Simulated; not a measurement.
## Energy of W along an even scaling of the cell

System: W (Pm-3m, 1 atom in the cell).
Method: DFT, LDA (PW92), plane waves (420 eV) with PAW, scalar-relativistic, no spin polarisation.

The 6 runs differ only in the geometry, by an even scaling of the cell at fixed fractional positions.

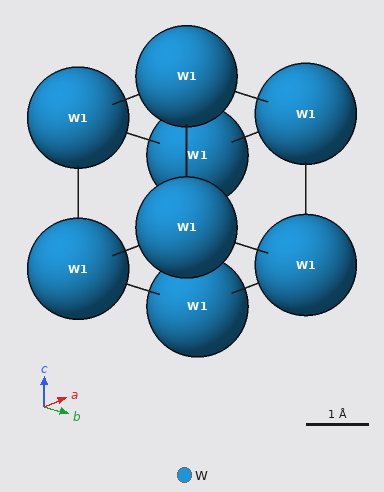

Figure 1. The structure of run 4 (spheres-only view of the cell of the calculation, seen at an oblique angle; atoms are numbered from 1 in the order of the input).

### Input of run 4
```yaml
crystal:
  lattice:
    - [2.6268530154, 0.0, 0.0]
    - [0.0, 2.6268530154, 0.0]
    - [0.0, 0.0, 2.6268530154]
  atoms:
    - { symbol: W, position: [0.0, 0.0, 0.0] }
hamiltonian:
  xc: lda
  pseudopotentials:
    kind: paw
    paw:
      W: "pseudopotentials/W.paw"
basis:
  ecutwfc: 420
  fft_grid_basis: typed
kpoints:
  mp_grid: { grid: [14, 14, 14], shift: [0, 0, 0] }
magnetization:
  spin_polarized: false
scf:
  occupations: { method: fermi_dirac, width: 0.1 }
  lower_state_search: "off"
output:
  stress: true
```

Lattice vectors (Å) and fractional positions of run 4:
```
   2.626853    0.000000    0.000000
   0.000000    2.626853    0.000000
   0.000000    0.000000    2.626853
W   0.000000  0.000000  0.000000
```

Run 2 differs from it as follows:
```diff
-    - [2.6268530154, 0.0, 0.0]
-    - [0.0, 2.6268530154, 0.0]
-    - [0.0, 0.0, 2.6268530154]
+    - [2.5216642922, 0.0, 0.0]
+    - [0.0, 2.5216642922, 0.0]
+    - [0.0, 0.0, 2.5216642922]
```

### Results, with one run withheld

```csv
run,volume per atom (Å³),"free energy per atom, from the lowest run given (meV)",pressure (GPa)
1,15.338,204.16,38.81
2,16.035,?,?
3,16.732,0.00,10.11
4,18.126,0.14,−8.85
5,18.823,54.26,−15.79
6,19.521,135.66,−21.44
```

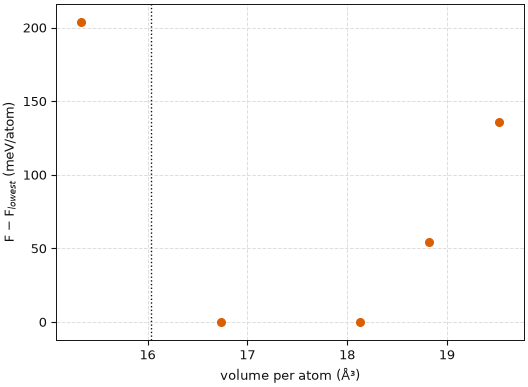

Figure 2. Free energy per atom of the runs given; the dotted line marks run 2.

Estimate the energy of run 2 from the others.

A cubic polynomial in V^(−2/3) (the Birch–Murnaghan form), fitted to the 5 runs given, misses them by at most 0.03 meV per atom. With x = V^(−2/3) − 0.14781 Å⁻², it reads F = −18.916 − 2851.1 x + 1.3018e+06 x² + 6.1766e+05 x³ (meV per atom). At run 2 it gives 70.94 meV per atom, and the run itself gives 70.98. The slope of the fit gives a pressure −dF/dV of 22.96 GPa there, and the run prints 22.96 GPa. The fit has its minimum at 17.404 Å³ per atom, where V d²F/dV² gives 237 GPa: the bulk modulus at this level, since symmetry fixes the shape and the positions.

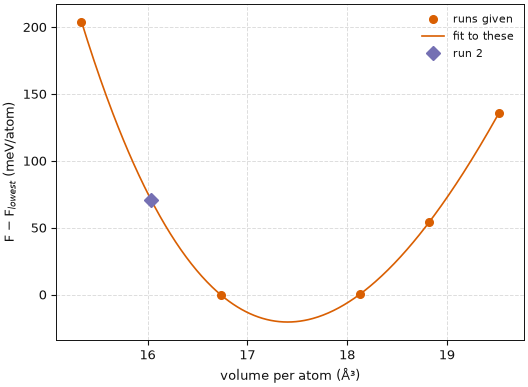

Figure 3. The fit and the withheld run.

### Output, shortened to warnings, some set-up lines, iterations and results (run 2)
```
Warning: [file] the record states the generating functional pbe (its physics header spells it `PBE`), which answers neither for hamiltonian.xc's functional nor for the lda family's — results may be inconsistent (PPs are generated against a specific XC)
Basis set: ecut = 420 eV, 305 PW (Γ)
Symmetry: 48 space group operations
k-points: 120 of 2744
Initial density: superposition of atomic densities (neutral atoms: chi_scale 0, normalization atom), corrected by the library's trained network
[...]
SCF iter   1: F=—  HF=-10128.293856 eV  |F-HF|=—  |Δ(HF+E_count)|=         —  Δρ=4.62e-3  dr2=1.18e-3  ethr=1.77e-3  ⟨swp⟩=5.0  Hψ=7351  notcnv=0
SCF iter   2: F=—  HF=-10128.293937 eV  |F-HF|=—  |Δ(HF+E_count)|=   8.11e-5  Δρ=2.74e-3  dr2=4.82e-4  ethr=8.40e-6  ⟨swp⟩=1.7  Hψ=2468  notcnv=0
SCF iter   3: F=—  HF=-10128.294080 eV  |F-HF|=—  |Δ(HF+E_count)|=   1.42e-4  Δρ=4.94e-4  dr2=3.61e-5  ethr=3.45e-6  ⟨swp⟩=2.0  Hψ=2093  notcnv=0
SCF iter   4: F=—  HF=-10128.294063 eV  |F-HF|=—  |Δ(HF+E_count)|=   1.66e-5  Δρ=1.43e-4  dr2=1.57e-6  ethr=2.58e-7  ⟨swp⟩=2.9  Hψ=2153  notcnv=0
SCF iter   5: F=—  HF=-10128.294064 eV  |F-HF|=—  |Δ(HF+E_count)|=   6.63e-7  Δρ=4.19e-5  dr2=2.33e-7  ethr=1.12e-8  ⟨swp⟩=2.0  Hψ=2168  notcnv=0
SCF iter   6: F=-10128.294064 eV  HF=-10128.294064 eV  |F-HF|=5.47e-9  |Δ(HF+E_count)|=   1.09e-7  Δρ=6.86e-6  dr2=6.50e-9  ethr=7.14e-10  ⟨swp⟩=4.4  Hψ=4312  notcnv=0
SCF 1 converged in 6 iterations: F = -10128.294064 eV  dr2 = 6.50e-9
SCF converged after 6 iterations
Free energy (F): -10128.294064 eV
Harris-Foulkes:  -10128.294064 eV  (|F-HF|=5.47e-9)
Internal energy: -10128.260279 eV  (E = F + TS)
E sigma→0 (E₀):  -10128.277172 eV
Entropy (-TS):   -0.033784 eV (-33.784 meV/atom)
Fermi energy:    21.920783 eV
--- Per-component energies (eV) ---
  E_band       = -90.200495
  E_kinetic    = 454.666592
  E_local      = -673.863730  (includes V_loc(G=0)·N_el)
  E_nonlocal   = 9.718595
  E_hartree    = 245.144880
  E_xc         = -265.703991
  E_vxc        = -239.806446  (∫ρ·V_xc dr)
  E_paw        = -8310.706879  (= ΣΔE_a)
  E_vpaw       = -131.202798  (= ΣTr[D̂ρ^β])
  E_aug_tail   = -0.000064  (compensation charges beyond the density's cutoff)
  E_ewald      = -1587.798835
  E_core_change = 0.283153  (= ΣΔE_core)
  E_smearing   = -0.033784  (= −TS)
  E_closure    = -0.000000  (closes the sum)
  Σ components = -10128.294064   (vs F -10128.294064, Δ=0.00e0)
--- Stress (GPa, compression-positive) ---
       22.960037       0.000000       0.000000
        0.000000      22.960037       0.000000
        0.000000       0.000000      22.960037
  P = ⅓ Tr σ = 22.9600 GPa (229.600 kbar)
```

The program warns: the PAW datasets were made with another functional. Spin–orbit coupling is left out, which matters for W.

Time and hardware: 6 timed runs behind this took 0.53 to 0.69 s of wall time each (median 0.61 s), on 2 threads of Intel Xeon Platinum 8559C (Emerald Rapids). The hosts were shared, so the times are rough. The program was a development build.
